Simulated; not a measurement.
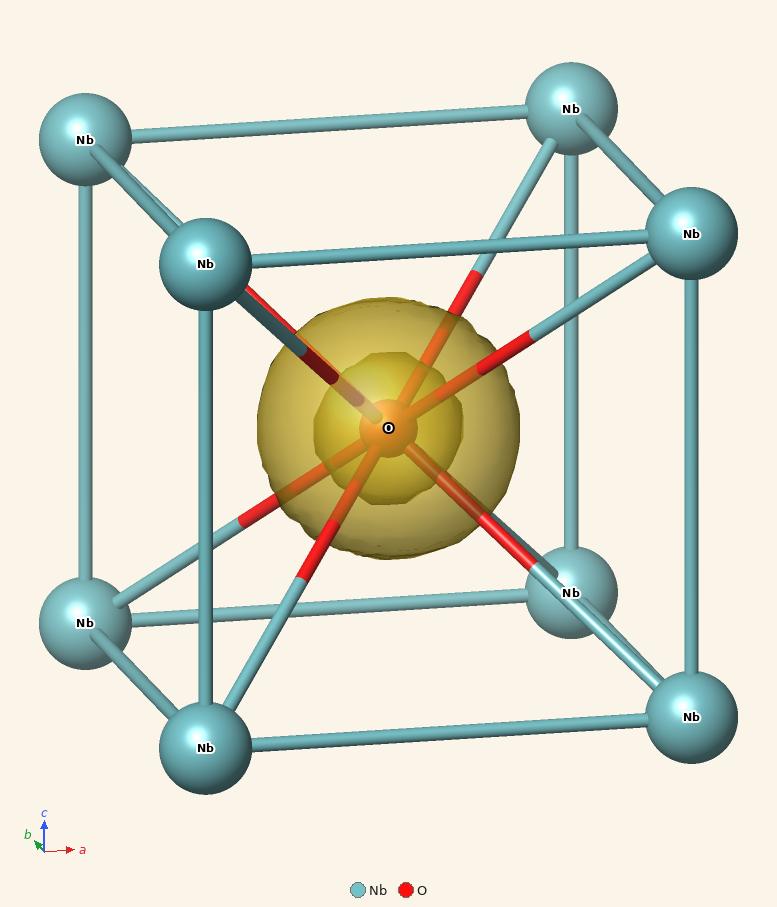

NbO. Isosurface of the ELF at 0.75 (yellow), seen at an oblique angle. Only the valence region is drawn (cores and ρ < 0.01 e/Å³ removed). Sticks mark near contacts.

Space group Pm-3m; started from the CsCl prototype, which need not be the ambient phase; changed on purpose from its base cell (volume × 1.040); computed pressure about −9 GPa in this cell; the program warned that a starting moment wasn't kept; spin-polarised, but the moments vanished.

Theory: DFT PBEsol, scalar-relativistic, plane waves, PAW.

Q: Identify the bonds, lone pairs and shells in this picture.

A: The ELF exceeds this value in one region wrapped around O (its valence shell), counted in one cell of 2 atoms. Regions shared between cells count once.

Values along some short contacts:
Nb–O (2.44 Å): the ELF is about 0.10 at the midpoint (no shared electron pair shows on this line). Nb–Nb (2.81 Å): the ELF is about 0.40 at the midpoint.

Q: Metal or insulator at this level of theory?

A: It has no gap at the Fermi level in this calculation; for some compounds with open d or f shells that is a failure of the functional, or of the magnetic order tried, and not a property.

Cost: the PBEsol single point behind this (2 atoms in its input) took 9.5 s of wall time on 4 threads of Intel Xeon at 2.5 GHz (Skylake/Cascade Lake), with a peak memory of 0.35 GiB. The command was `dft run input.yaml --threads 4 --pin off --max-ram 4096MiB --backend cpu --events-out ev --progress --plain --runs-dir out`. The host was shared, and the program was a development build.
